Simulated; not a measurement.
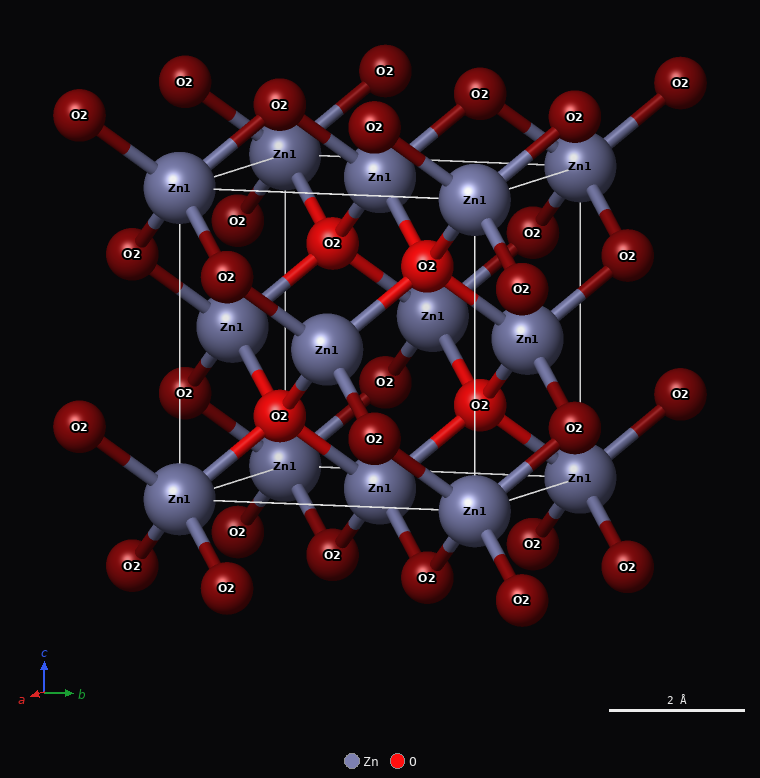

Figure 1. The structure (ball-and-stick view of the cell 4 times as large as that of the calculation, set on its symmetry axes, seen slightly off an axis; neighbours outside the cell are drawn fainter; atoms are numbered from 1 in the order of the input). Near neighbours in the crystal (not all of them lie inside the picture): Zn has 4 O at 2.02 Å; O has 4 Zn at 2.02 Å.

# Two runs on ZnO

System: ZnO (F-43m, 2 atoms in the cell).
Method of the first run: DFT, PBE, plane waves, PAW, no spin polarisation.

The structure was built on a prototype by a generator. The geometry comes from this level: r2SCAN (a point of a series of strains). Text and figures count atoms from 1; the logs count them from 0 in places.

The input, the first run:
```yaml
crystal:
  lattice:
    - [0.0, 2.3333036728, 2.3333036728]
    - [2.3333036728, 0.0, 2.3333036728]
    - [2.3333036728, 2.3333036728, 0.0]
  atoms:
    - { symbol: Zn, position: [0.0, 0.0, 0.0] }
    - { symbol: O, position: [0.25, 0.25, 0.25] }
kpoints:
  mp_grid: { grid: [10, 10, 10] }
  band_path:
    path:
      - [0.0, 0.0, 0.0]
      - [-0.5, -0.5, 0.0]
      - [-0.375, -0.375, 0.25]
      - [-0.375, 0.0, 0.375]
      - [0.0, 0.0, 0.5]
      - [-0.5, -0.25, 0.25]
    npoints: 1
hamiltonian:
  xc: pbe
scf:
  occupations: { method: fermi_dirac, width: 0.02 }
  n_extra_bands: 4
output:
  forces: true
  stress: true
  eigenvalues: true
```

Command:
```bash
dft run input.yaml --threads 2 --pin off --max-ram 2211MiB --backend cpu --events-out ev --progress --plain --runs-dir out
```

Hardware: 2 threads of Arm Neoverse V1, 24 GiB of memory available, shared host.

Output, shortened to warnings, some set-up lines, iterations and results (the first run):
```
Basis set: ecut = 420 eV, 531 PW (Γ), exchange–correlation on 48×48×48 points (8 copies of the dense FFT grid, shifted against one another)
Symmetry: 24 space group operations
k-points: 47 of 1000 (time reversal used)
Initial density: superposition of atomic densities (neutral atoms: chi_scale 0, normalization atom), corrected by the library's trained network
[...]
SCF iter   1: F=—  HF=-3886.821929 eV  |F-HF|=—  |Δ(HF+E_count)|=         —  Δρ=7.20e-4  dr2=6.24e-5  ethr=1.77e-3  ⟨swp⟩=5.1  Hψ=3315  notcnv=0
SCF iter   2: F=—  HF=-3886.822862 eV  |F-HF|=—  |Δ(HF+E_count)|=   9.34e-4  Δρ=3.96e-4  dr2=1.41e-5  ethr=3.47e-7  ⟨swp⟩=3.1  Hψ=1652  notcnv=0
SCF iter   3: F=—  HF=-3886.822889 eV  |F-HF|=—  |Δ(HF+E_count)|=   2.67e-5  Δρ=2.21e-4  dr2=5.19e-6  ethr=7.85e-8  ⟨swp⟩=2.0  Hψ=973  notcnv=0
SCF iter   4: F=—  HF=-3886.822904 eV  |F-HF|=—  |Δ(HF+E_count)|=   1.52e-5  Δρ=9.74e-5  dr2=1.16e-6  ethr=2.88e-8  ⟨swp⟩=2.0  Hψ=983  notcnv=0
SCF iter   5: F=—  HF=-3886.822907 eV  |F-HF|=—  |Δ(HF+E_count)|=   2.19e-6  Δρ=3.84e-5  dr2=3.37e-7  ethr=6.44e-9  ⟨swp⟩=2.0  Hψ=922  notcnv=0
SCF iter   6: F=—  HF=-3886.822907 eV  |F-HF|=—  |Δ(HF+E_count)|=   1.46e-7  Δρ=2.60e-5  dr2=1.58e-7  ethr=5.56e-10  ⟨swp⟩=4.7  Hψ=2521  notcnv=0
SCF iter   7: F=-3886.822907 eV  HF=-3886.822907 eV  |F-HF|=7.88e-10  |Δ(HF+E_count)|=   2.97e-8  Δρ=7.16e-6  dr2=8.92e-9  ethr=5.56e-10  ⟨swp⟩=4.7  Hψ=2476  notcnv=0
SCF 1 converged in 7 iterations: F = -3886.822907 eV  dr2 = 8.92e-9
NSCF: frozen V_eff on 6 k-points
SCF converged after 7 iterations
Free energy (F): -3886.822907 eV
Harris-Foulkes:  -3886.822907 eV  (|F-HF|=7.88e-10)
Internal energy: -3886.822907 eV  (E = F + TS)
E sigma→0 (E₀):  -3886.822907 eV
Fermi energy:    6.588519 eV
--- Per-component energies (eV) ---
  E_band       = 19.062868
  E_kinetic    = 304.156681
  E_local      = -2046.232565  (includes V_loc(G=0)·N_el)
  E_nonlocal   = 667.434462
  E_hartree    = 838.850731
  E_xc         = -209.336579
  E_vxc        = -144.049180  (∫ρ·V_xc dr)
  E_paw        = -1990.265981  (= ΣΔE_a)
  E_vpaw       = -439.949566  (= ΣTr[D̂ρ^β])
  E_aug_tail   = 0.002016  (compensation charges beyond the density's cutoff)
  E_ewald      = -1451.431672
  E_smearing   = -0.000000  (= −TS)
  E_closure    = 0.000000  (closes the sum)
  Σ components = -3886.822907   (vs F -3886.822907, Δ=0.00e0)
--- Forces (eV/Å), atoms counted from 1 ---
  atom   1  Zn     0.00000000    -0.00000000    -0.00000000
  atom   2  O      0.00000000    -0.00000000     0.00000000
  max |Σ_I F_I| component: 1.71e-16 eV/Å
--- Stress (GPa, compression-positive) ---
       -3.764645       0.000000      -0.000000
        0.000000      -3.764645       0.000000
       -0.000000       0.000000      -3.764645
  P = ⅓ Tr σ = -3.7646 GPa (-37.646 kbar)
```

For the second run the input was changed thus:
```diff
-  xc: pbe
+  xc: r2scan
-  occupations: { method: fermi_dirac, width: 0.02 }
+  occupations: { method: fixed }
```

How does the second run compare with the first run?

The total energies belong to different methods, so their difference says nothing on which is more stable or more accurate. The gap on the mesh goes from 0.60 to 1.02 eV. The pressure goes from −3.76 to −9.45 GPa. The functional changes from PBE to r2SCAN. The SCF takes 8 iterations against 7. The default cutoff goes from 420 to 500 eV with the change. The plane waves at Γ go from 531 to 645.

Output, shortened to warnings, some set-up lines, iterations and results (the second run):
```
Basis set: ecut = 500 eV, 645 PW (Γ), exchange–correlation on 100×100×100 points (64 copies of the dense FFT grid, shifted against one another)
Symmetry: 24 space group operations
k-points: 47 of 1000 (time reversal used)
Initial density: superposition of atomic densities (neutral atoms: chi_scale 0, normalization atom), corrected by the library's trained network
[...]
SCF iter   1: F=—  HF=-3894.844611 eV  |F-HF|=—  |Δ(HF+E_count)|=         —  Δρ=1.94e-2  dr2=4.65e-2  dr2_τ=4.11e-2  ethr=1.77e-3  ⟨swp⟩=5.0  Hψ=3140  notcnv=0  defer=90
SCF iter   2: F=—  HF=-3894.853560 eV  |F-HF|=—  |Δ(HF+E_count)|=   8.95e-3  Δρ=4.14e-3  dr2=2.72e-3  dr2_τ=4.09e-4  ethr=2.58e-4  ⟨swp⟩=2.5  Hψ=1490  notcnv=0  defer=92
SCF iter   3: F=—  HF=-3894.851410 eV  |F-HF|=—  |Δ(HF+E_count)|=   2.15e-3  Δρ=3.82e-3  dr2=1.33e-3  dr2_τ=7.75e-5  ethr=1.51e-5  ⟨swp⟩=2.7  Hψ=1123  notcnv=0  defer=92
SCF iter   4: F=—  HF=-3894.851576 eV  |F-HF|=—  |Δ(HF+E_count)|=   1.66e-4  Δρ=1.71e-3  dr2=6.97e-4  dr2_τ=7.68e-5  ethr=7.41e-6  ⟨swp⟩=3.0  Hψ=1124  notcnv=0  defer=92
SCF iter   5: F=—  HF=-3894.851415 eV  |F-HF|=—  |Δ(HF+E_count)|=   1.61e-4  Δρ=1.11e-4  dr2=2.99e-6  dr2_τ=5.76e-7  ethr=3.87e-6  ⟨swp⟩=2.2  Hψ=890  notcnv=0  defer=92
SCF iter   6: F=—  HF=-3894.851417 eV  |F-HF|=—  |Δ(HF+E_count)|=   1.60e-6  Δρ=9.63e-5  dr2=1.91e-6  dr2_τ=1.35e-7  ethr=1.66e-8  ⟨swp⟩=2.0  Hψ=1027  notcnv=0  defer=4
SCF iter   7: F=—  HF=-3894.851417 eV  |F-HF|=—  |Δ(HF+E_count)|=   2.64e-7  Δρ=4.79e-5  dr2=4.76e-7  dr2_τ=1.03e-8  ethr=1.06e-8  ⟨swp⟩=1.0  Hψ=611  notcnv=0  defer=4
SCF iter   8: F=-3894.851416 eV  HF=-3894.851416 eV  |F-HF|=2.08e-8  |Δ(HF+E_count)|=   8.85e-8  Δρ=1.16e-5  dr2=2.81e-8  dr2_τ=5.96e-10  ethr=5.56e-10  ⟨swp⟩=4.8  Hψ=3001  …
SCF 1 converged in 8 iterations: F = -3894.851416 eV  dr2 = 2.81e-8
NSCF: frozen V_eff on 6 k-points
SCF converged after 8 iterations
Free energy (F): -3894.851416 eV
Harris-Foulkes:  -3894.851416 eV  (|F-HF|=2.08e-8)
Internal energy: -3894.851416 eV  (E = F + TS)
E sigma→0 (E₀):  -3894.851416 eV
Fermi energy:    5.904754 eV
--- Per-component energies (eV) ---
  E_band       = 9.527665
  E_kinetic    = 304.337720
  E_local      = -2053.305092  (includes V_loc(G=0)·N_el)
  E_nonlocal   = 670.974982
  E_hartree    = 844.870051
  E_xc         = -195.540409
  E_vxc        = -156.774141  (∫ρ·V_xc dr)
  E_paw        = -2014.543483  (= ΣΔE_a)
  E_vpaw       = -455.016401  (= ΣTr[D̂ρ^β])
  E_aug_tail   = 0.001046  (compensation charges beyond the density's cutoff)
  E_vtau       = 9.573298  (kinetic-family band-sum trace: ∫τ·v_τ [+ j·A + Jᵃ·Aᵃ] dr)
  E_ewald      = -1451.431672
  E_core_change = -0.214560  (= ΣΔE_core)
  E_smearing   = -0.000000  (= −TS)
  E_closure    = 0.000000  (closes the sum)
  Σ components = -3894.851416   (vs F -3894.851416, Δ=0.00e0)
--- Forces (eV/Å), atoms counted from 1 ---
  atom   1  Zn     0.00000000    -0.00000000    -0.00000000
  atom   2  O      0.00000000    -0.00000000     0.00000000
  max |Σ_I F_I| component: 1.48e-16 eV/Å
--- Stress (GPa, compression-positive) ---
       -9.453311      -0.000000      -0.000000
        0.000000      -9.453311       0.000000
       -0.000000       0.000000      -9.453311
  P = ⅓ Tr σ = -9.4533 GPa (-94.533 kbar)
```

The two runs side by side:

```csv
quantity,the first run,the second run
outcome,converged,converged
free energy per atom (eV),−1943.4115,−1947.4257
gap on the mesh (eV),0.60,1.02
pressure (GPa),−3.76,−9.45
largest force (eV/Å),0.000,0.000
SCF iterations,7,8
irreducible k-points,47,47
plane waves at Γ,531,645
wall time (shared host),1.3 s,2.6 s
```

For the second run: The cell is under a tension of 9.5 GPa at this level, so it is not at its volume of zero pressure.
